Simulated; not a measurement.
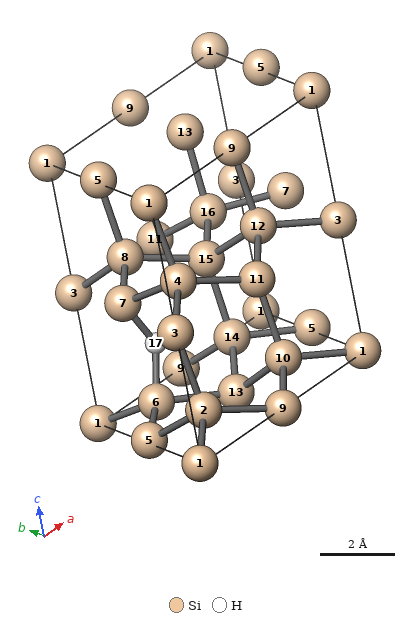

Fig. 1: The starting structure (ball-and-stick view of the cell of the calculation, seen slightly off an axis; atoms are numbered from 1 in the order of the input). Near neighbours in the crystal (not all of them lie inside the picture): Si has 4 Si at 2.32 to 2.35 Å; Si has 1 H at 1.60 to 1.61 Å and 3 Si at 2.32 to 2.34 Å; H has 2 Si at 1.60 to 1.61 Å.

## Run report: Si$_{16}$H (charge +1), nudged elastic band (part 1 of 3)

Si$_{16}$H (defect cell, 17 atoms in the cell, total charge +1), computed with DFT PBE, scalar-relativistic, plane waves, PAW, no spin polarisation.

It belongs to a series of runs on one base structure; here: band between the two ends. Figures and captions count atoms from 1; the log counts them from 0 in places.

### Log
```
Warning: neb: disabling space-group detection — the band's intermediate images generally break the endpoint symmetry, so no spatial operation reduces the k-mesh or symmetrises the density, except that a semilocal band can use its path's symmetry ahead of convergence; time reversal is kept, so that k and −k are solved as one point where they differ and the mesh holds both, and exact exchange and, on two spinor components, a DFT+U term hold to it where the run has them: on two components no moment then forms, and a state that bears one, which a typed moment (crystal.atoms[].spin; refused beside efield: under a hybrid functional) reaches, can lie lower, under hf by electronvolts; crystal.symmetry.detect: false (a key that needs symmetry detection or time reversal refuses this as the deck is read) with time_reversal: false beside it drops time reversal too
Engine: dft, aarch64-unknown-linux-gnu
Pseudopotentials: kind: paw
Pseudopotential: Si, paw, valence charge 4, recommended cutoff 420 eV (normal), Si.paw
Pseudopotential: H, paw, valence charge 1, recommended cutoff 420 eV (normal), H.paw
Functional definition: PBE
  parameter kappa = 0.804
  parameter beta = 0.06672455060314922
  exchange = pbe_x(kappa = kappa, mu = beta*pi^2/3)
  correlation = pbe_c(beta = beta)
NEB image 0
Crystal: 17 atoms, lattice volume = 320.206 Å³
Basis set: ecut = 420 eV, 6231 PW (Γ), exchange–correlation on 108×108×108 points (8 copies of the dense FFT grid, shifted against one another)
Bands: 49, of which v1, the nominal top of the filled ones, is band 32 counted from 1 (31 counted from 0)
Symmetry: 1 space group operations
k-points: 8
Non-local potential: Si, projectors of the file, l = 0: 2, l = 1: 2, l = 2: 2
Non-local potential: H, projectors of the file, l = 0: 2, l = 1: 1
PAW form: soft (Blöchl's): semilocal exchange-correlation on the pseudo side does not see the compensation charge
PAW one-centre angular grid: Si, 110 points (default); XC on 64 Gauss nodes
PAW one-centre angular grid: H, 110 points (default); XC on 64 Gauss nodes
Initial density: superposition of atomic densities (neutral atoms scaled as one to the charged cell's electrons: chi_scale 0, normalization atom), corrected by the library's trained network
Initial wavefunctions: pseudopotential atomic-orbital guess
Functional: x = pbe(κ = 0.804, μ = 0.2195149727645171), c = pbe(β = 0.06672455060314922)
SCF iter   1: F=—  HF=-10192.700401 eV  |F-HF|=—  |Δ(HF+E_count)|=         —  Δρ=4.77e-3  dr2=1.85e-1  ethr=1.77e-3  ⟨swp⟩=9.4  Hψ=2256  notcnv=0  defer=17
preconditioner: auto → Resta (q_TF=auto, 2.086 Å⁻¹)  ε∞=5.2  [insulator: Δε(μ)=0.311 eV  Ē_g=8.068 eV  σ=0.050 eV  W_gap=0.91  n_scr=58 (ndim 8)  ℏωp=16.6 eV  f_vac=0.000  D(μ)=0.56/eV (n_scr^D=0)  ε∞_Penn≈5.2]
SCF iter   2: F=—  HF=-10192.660906 eV  |F-HF|=—  |Δ(HF+E_count)|=   3.95e-2  Δρ=2.72e-3  dr2=5.57e-2  ethr=2.90e-4  ⟨swp⟩=1.5  Hψ=481  notcnv=0  defer=56
SCF iter   3: F=—  HF=-10192.647782 eV  |F-HF|=—  |Δ(HF+E_count)|=   1.31e-2  Δρ=4.87e-4  dr2=9.36e-4  ethr=8.70e-5  ⟨swp⟩=2.1  Hψ=547  notcnv=0  defer=60
SCF iter   4: F=—  HF=-10192.648514 eV  |F-HF|=—  |Δ(HF+E_count)|=   7.32e-4  Δρ=1.37e-4  dr2=1.27e-4  ethr=1.46e-6  ⟨swp⟩=2.0  Hψ=572  notcnv=0  defer=60
SCF iter   5: F=—  HF=-10192.648618 eV  |F-HF|=—  |Δ(HF+E_count)|=   1.04e-4  Δρ=2.64e-5  dr2=3.60e-6  ethr=1.99e-7  ⟨swp⟩=2.0  Hψ=582  notcnv=0  defer=60
SCF iter   6: F=—  HF=-10192.648567 eV  |F-HF|=—  |Δ(HF+E_count)|=   5.15e-5  Δρ=7.40e-6  dr2=3.09e-7  ethr=5.62e-9  ⟨swp⟩=2.0  Hψ=613  notcnv=0  defer=64
SCF iter   7: F=-10192.648567 eV  HF=-10192.648567 eV  |F-HF|=9.06e-9  |Δ(HF+E_count)|=   2.05e-7  Δρ=1.70e-6  dr2=1.79e-8  ethr=1.56e-10  ⟨swp⟩=4.0  Hψ=1194  notcnv=0
SCF 1 converged in 7 iterations: F = -10192.648567 eV  dr2 = 1.79e-8
  greatest PAW one-centre occupation: 0.642 electrons in one spin orbital (limit 2), on the Si atom at site 5 (counted from 0), in its partial waves of l = 0
NSCF: frozen V_eff on 8 k-points
NEB image 6
SCF iter   1: F=—  HF=-10192.700412 eV  |F-HF|=—  |Δ(HF+E_count)|=         —  Δρ=4.78e-3  dr2=1.86e-1  ethr=1.77e-3  ⟨swp⟩=10.0  Hψ=2343  notcnv=0  defer=11
preconditioner: auto → Resta (q_TF=auto, 2.086 Å⁻¹)  ε∞=5.2  [insulator: Δε(μ)=0.314 eV  Ē_g=8.068 eV  σ=0.050 eV  W_gap=0.91  n_scr=58 (ndim 8)  ℏωp=16.6 eV  f_vac=0.000  D(μ)=0.54/eV (n_scr^D=0)  ε∞_Penn≈5.2]
SCF iter   2: F=—  HF=-10192.660643 eV  |F-HF|=—  |Δ(HF+E_count)|=   3.98e-2  Δρ=2.73e-3  dr2=5.62e-2  ethr=2.91e-4  ⟨swp⟩=1.4  Hψ=470  notcnv=0  defer=52
SCF iter   3: F=—  HF=-10192.647369 eV  |F-HF|=—  |Δ(HF+E_count)|=   1.33e-2  Δρ=4.92e-4  dr2=9.41e-4  ethr=8.78e-5  ⟨swp⟩=2.6  Hψ=566  notcnv=0  defer=58
SCF iter   4: F=—  HF=-10192.648099 eV  |F-HF|=—  |Δ(HF+E_count)|=   7.30e-4  Δρ=1.37e-4  dr2=1.29e-4  ethr=1.47e-6  ⟨swp⟩=2.0  Hψ=572  notcnv=0  defer=58
SCF iter   5: F=—  HF=-10192.648203 eV  |F-HF|=—  |Δ(HF+E_count)|=   1.04e-4  Δρ=2.65e-5  dr2=3.61e-6  ethr=2.01e-7  ⟨swp⟩=2.0  Hψ=582  notcnv=0  defer=58
SCF iter   6: F=—  HF=-10192.648185 eV  |F-HF|=—  |Δ(HF+E_count)|=   1.78e-5  Δρ=7.66e-6  dr2=3.43e-7  ethr=5.64e-9  ⟨swp⟩=2.0  Hψ=604  notcnv=0  defer=62
SCF iter   7: F=-10192.648185 eV  HF=-10192.648185 eV  |F-HF|=1.03e-8  |Δ(HF+E_count)|=   2.04e-7  Δρ=1.70e-6  dr2=1.71e-8  ethr=1.56e-10  ⟨swp⟩=4.0  Hψ=1194  notcnv=0
SCF 2 converged in 7 iterations: F = -10192.648185 eV  dr2 = 1.71e-8
  greatest PAW one-centre occupation: 0.642 electrons in one spin orbital (limit 2), on the Si atom at site 12 (counted from 0), in its partial waves of l = 0
NSCF: frozen V_eff on 8 k-points
NEB end point (image 0): max|allowed force component| = 3.958e-3 eV/Å (the criterion of neb.relax_end_points is 1.000e-2)
NEB end point (image 6): max|allowed force component| = 2.579e-2 eV/Å (the criterion of neb.relax_end_points is 1.000e-2)
NEB image 1
SCF iter   1: F=—  HF=-10192.444322 eV  |F-HF|=—  |Δ(HF+E_count)|=         —  Δρ=4.89e-3  dr2=2.10e-1  ethr=1.77e-3  ⟨swp⟩=9.8  Hψ=2349  notcnv=0  defer=10
preconditioner: auto → Resta (q_TF=auto, 2.086 Å⁻¹)  ε∞=5.2  [insulator: Δε(μ)=0.309 eV  Ē_g=8.062 eV  σ=0.050 eV  W_gap=0.91  n_scr=58 (ndim 8)  ℏωp=16.6 eV  f_vac=0.000  D(μ)=0.45/eV (n_scr^D=0)  ε∞_Penn≈5.2]
SCF iter   2: F=—  HF=-10192.397902 eV  |F-HF|=—  |Δ(HF+E_count)|=   4.64e-2  Δρ=2.78e-3  dr2=6.18e-2  ethr=3.29e-4  ⟨swp⟩=1.9  Hψ=470  notcnv=0  defer=53
SCF iter   3: F=—  HF=-10192.382205 eV  |F-HF|=—  |Δ(HF+E_count)|=   1.57e-2  Δρ=4.93e-4  dr2=9.69e-4  ethr=9.66e-5  ⟨swp⟩=2.6  Hψ=568  notcnv=0  defer=62
SCF iter   4: F=—  HF=-10192.382932 eV  |F-HF|=—  |Δ(HF+E_count)|=   7.27e-4  Δρ=1.41e-4  dr2=1.14e-4  ethr=1.51e-6  ⟨swp⟩=2.0  Hψ=558  notcnv=0  defer=62
SCF iter   5: F=—  HF=-10192.383044 eV  |F-HF|=—  |Δ(HF+E_count)|=   1.13e-4  Δρ=2.90e-5  dr2=5.12e-6  ethr=1.79e-7  ⟨swp⟩=2.0  Hψ=581  notcnv=0  defer=62
SCF iter   6: F=—  HF=-10192.383018 eV  |F-HF|=—  |Δ(HF+E_count)|=   2.63e-5  Δρ=7.99e-6  dr2=3.29e-7  ethr=7.99e-9  ⟨swp⟩=2.0  Hψ=631  notcnv=0  defer=68
SCF iter   7: F=-10192.383018 eV  HF=-10192.383018 eV  |F-HF|=1.24e-8  |Δ(HF+E_count)|=   2.82e-7  Δρ=1.71e-6  dr2=1.53e-8  ethr=1.56e-10  ⟨swp⟩=4.1  Hψ=1195  notcnv=0
SCF 3 converged in 7 iterations: F = -10192.383018 eV  dr2 = 1.53e-8
[...]
  greatest PAW one-centre occupation: 0.643 electrons in one spin orbital (limit 2), on the Si atom at site 6 (counted from 0), in its partial waves of l = 0
NEB image 2
preconditioner: auto → Resta (q_TF=auto, 2.086 Å⁻¹)  ε∞=5.3  [insulator: Δε(μ)=0.191 eV  Ē_g=8.050 eV  σ=0.050 eV  W_gap=0.74  n_scr=58 (ndim 8)  ℏωp=16.6 eV  f_vac=0.000  D(μ)=1.19/eV (n_scr^D=0)  ε∞_Penn≈5.3]
  greatest PAW one-centre occupation: 0.643 electrons in one spin orbital (limit 2), on the Si atom at site 5 (counted from 0), in its partial waves of l = 0
NEB image 3
preconditioner: auto → Resta (q_TF=auto, 2.086 Å⁻¹)  ε∞=5.3  [insulator: Δε(μ)=0.375 eV  Ē_g=8.046 eV  σ=0.050 eV  W_gap=0.57  n_scr=58 (ndim 8)  ℏωp=16.6 eV  f_vac=0.000  D(μ)=3.42/eV (n_scr^D=14)  ε∞_Penn≈5.3]
  greatest PAW one-centre occupation: 0.644 electrons in one spin orbital (limit 2), on the Si atom at site 5 (counted from 0), in its partial waves of l = 0
NEB image 4
preconditioner: auto → Resta (q_TF=auto, 2.086 Å⁻¹)  ε∞=5.3  [insulator: Δε(μ)=0.189 eV  Ē_g=8.052 eV  σ=0.050 eV  W_gap=0.74  n_scr=58 (ndim 8)  ℏωp=16.6 eV  f_vac=0.000  D(μ)=1.17/eV (n_scr^D=0)  ε∞_Penn≈5.3]
NEB image 5
preconditioner: auto → Resta (q_TF=auto, 2.086 Å⁻¹)  ε∞=5.2  [insulator: Δε(μ)=0.305 eV  Ē_g=8.064 eV  σ=0.050 eV  W_gap=0.91  n_scr=58 (ndim 8)  ℏωp=16.6 eV  f_vac=0.000  D(μ)=0.46/eV (n_scr^D=0)  ε∞_Penn≈5.2]
  greatest PAW one-centre occupation: 0.643 electrons in one spin orbital (limit 2), on the Si atom at site 12 (counted from 0), in its partial waves of l = 0
NEB iter   1: max|band force component| = 5.017e0 eV/Å  barrier→ = 1.1068 eV  barrier← = 1.1064 eV  Δτ_max = 0.1969 Å  (49 SCF iters)
NEB image 1
Initial density: handed on by an earlier stage of this run
Initial wavefunctions: those handed on with the density
preconditioner: auto → Resta (q_TF=auto, 2.086 Å⁻¹)  ε∞=5.3  [insulator: Δε(μ)=0.318 eV  Ē_g=8.033 eV  σ=0.050 eV  W_gap=0.92  n_scr=58 (ndim 8)  ℏωp=16.6 eV  f_vac=0.000  D(μ)=0.49/eV (n_scr^D=0)  ε∞_Penn≈5.3]
  greatest PAW one-centre occupation: 0.640 electrons in one spin orbital (limit 2), on the Si atom at site 6 (counted from 0), in its partial waves of l = 0
NEB image 2
preconditioner: auto → Resta (q_TF=auto, 2.086 Å⁻¹)  ε∞=5.3  [insulator: Δε(μ)=0.119 eV  Ē_g=8.019 eV  σ=0.050 eV  W_gap=0.53  n_scr=58 (ndim 8)  ℏωp=16.6 eV  f_vac=0.000  D(μ)=2.03/eV (n_scr^D=8)  ε∞_Penn≈5.3]
  greatest PAW one-centre occupation: 0.637 electrons in one spin orbital (limit 2), on the Si atom at site 6 (counted from 0), in its partial waves of l = 0
NEB image 3
preconditioner: auto → Kerker (q_TF=auto, 2.086 Å⁻¹)  [metal: Δε(μ)=0.020 eV  Ē_g=8.019 eV  σ=0.050 eV  W_gap=0.10  n_scr=58 (ndim 8)  ℏωp=16.6 eV  f_vac=0.000  D(μ)=2.77/eV (n_scr^D=14)]
  greatest PAW one-centre occupation: 0.635 electrons in one spin orbital (limit 2), on the Si atom at site 12 (counted from 0), in its partial waves of l = 0
NEB image 4
preconditioner: auto → Resta (q_TF=auto, 2.086 Å⁻¹)  ε∞=5.3  [insulator: Δε(μ)=0.343 eV  Ē_g=8.031 eV  σ=0.050 eV  W_gap=0.94  n_scr=58 (ndim 8)  ℏωp=16.6 eV  f_vac=0.000  D(μ)=0.40/eV (n_scr^D=0)  ε∞_Penn≈5.3]
  greatest PAW one-centre occupation: 0.640 electrons in one spin orbital (limit 2), on the Si atom at site 12 (counted from 0), in its partial waves of l = 0
NEB image 5
preconditioner: auto → Resta (q_TF=auto, 2.086 Å⁻¹)  ε∞=5.3  [insulator: Δε(μ)=0.242 eV  Ē_g=8.042 eV  σ=0.050 eV  W_gap=0.83  n_scr=58 (ndim 8)  ℏωp=16.6 eV  f_vac=0.000  D(μ)=0.96/eV (n_scr^D=0)  ε∞_Penn≈5.3]
NEB iter   2: max|band force component| = 2.370e0 eV/Å  barrier→ = 0.5594 eV  barrier← = 0.5590 eV  Δτ_max = 0.1913 Å  (33 SCF iters)
[... from here on the SCF iterations and repeated set-up lines of each step are left out, up to the last step ...]
NEB image 1
NEB image 2
NEB image 3
NEB image 4
NEB image 5
NEB iter   3: max|band force component| = 1.101e0 eV/Å  barrier→ = 0.3689 eV  barrier← = 0.3685 eV  Δτ_max = 0.0635 Å  (33 SCF iters)
NEB image 1
NEB image 2
NEB image 3
NEB image 4
NEB image 5
NEB iter   4: max|band force component| = 3.627e-1 eV/Å  barrier→ = 0.3165 eV  barrier← = 0.3161 eV  CI = image 3  Δτ_max = 0.1359 Å  (31 SCF iters)
NEB image 1
NEB image 2
NEB image 3
NEB image 4
NEB image 5
NEB iter   5: max|band force component| = 2.093e-1 eV/Å  barrier→ = 0.3571 eV  barrier← = 0.3567 eV  CI = image 3  Δτ_max = 0.0360 Å  (29 SCF iters)
NEB image 1
NEB image 2
NEB image 3
NEB image 4
NEB image 5
NEB iter   6: max|band force component| = 7.237e-2 eV/Å  barrier→ = 0.3545 eV  barrier← = 0.3542 eV  CI = image 3  Δτ_max = 0.0168 Å  (26 SCF iters)
NEB image 1
preconditioner: auto → Resta (q_TF=auto, 2.086 Å⁻¹)  ε∞=5.3  [insulator: Δε(μ)=0.261 eV  Ē_g=8.034 eV  σ=0.050 eV  W_gap=0.86  n_scr=58 (ndim 8)  ℏωp=16.6 eV  f_vac=0.000  D(μ)=0.88/eV (n_scr^D=0)  ε∞_Penn≈5.3]
NEB image 2
preconditioner: auto → Resta (q_TF=auto, 2.086 Å⁻¹)  ε∞=5.3  [insulator: Δε(μ)=0.326 eV  Ē_g=8.011 eV  σ=0.050 eV  W_gap=0.92  n_scr=58 (ndim 8)  ℏωp=16.6 eV  f_vac=0.000  D(μ)=0.50/eV (n_scr^D=0)  ε∞_Penn≈5.3]
NEB image 3
preconditioner: auto → Kerker (q_TF=auto, 2.086 Å⁻¹)  [metal: Δε(μ)=0.074 eV  Ē_g=8.005 eV  σ=0.050 eV  W_gap=0.34  n_scr=58 (ndim 8)  ℏωp=16.6 eV  f_vac=0.000  D(μ)=3.23/eV (n_scr^D=14)]
NEB image 4
preconditioner: auto → Resta (q_TF=auto, 2.086 Å⁻¹)  ε∞=5.3  [insulator: Δε(μ)=0.402 eV  Ē_g=8.018 eV  σ=0.050 eV  W_gap=0.96  n_scr=58 (ndim 8)  ℏωp=16.6 eV  f_vac=0.000  D(μ)=0.25/eV (n_scr^D=0)  ε∞_Penn≈5.3]
NEB image 5
preconditioner: auto → Resta (q_TF=auto, 2.086 Å⁻¹)  ε∞=5.3  [insulator: Δε(μ)=0.175 eV  Ē_g=8.045 eV  σ=0.050 eV  W_gap=0.69  n_scr=58 (ndim 8)  ℏωp=16.6 eV  f_vac=0.000  D(μ)=1.69/eV (n_scr^D=0)  ε∞_Penn≈5.3]
NEB image 1
NSCF: frozen V_eff on 8 k-points
NEB image 2
NSCF: frozen V_eff on 8 k-points
NEB image 4
NSCF: frozen V_eff on 8 k-points
NEB image 5
NSCF: frozen V_eff on 8 k-points
NEB image 3
NSCF: frozen V_eff on 8 k-points
the band table was solved once a step of the walk had ended and its energy, with any forces and stress, was formed, with the checks that follow a solve (2090 applications of the Hamiltonian). They found nothing against the state; the energy, forces and stress were not computed again (output.eigenvalues in the input reference)
```

Timing: a run of the PBE path search behind this (17 atoms in its input) took 6.1 min (wall time) on one thread of Arm Neoverse V2. Command: `dft run input.yaml --threads 1 --pin off --max-ram 3072MiB --backend cpu --events-out ev --progress --plain --runs-dir out`. The host was shared, so the time is rough. The program was a development build.
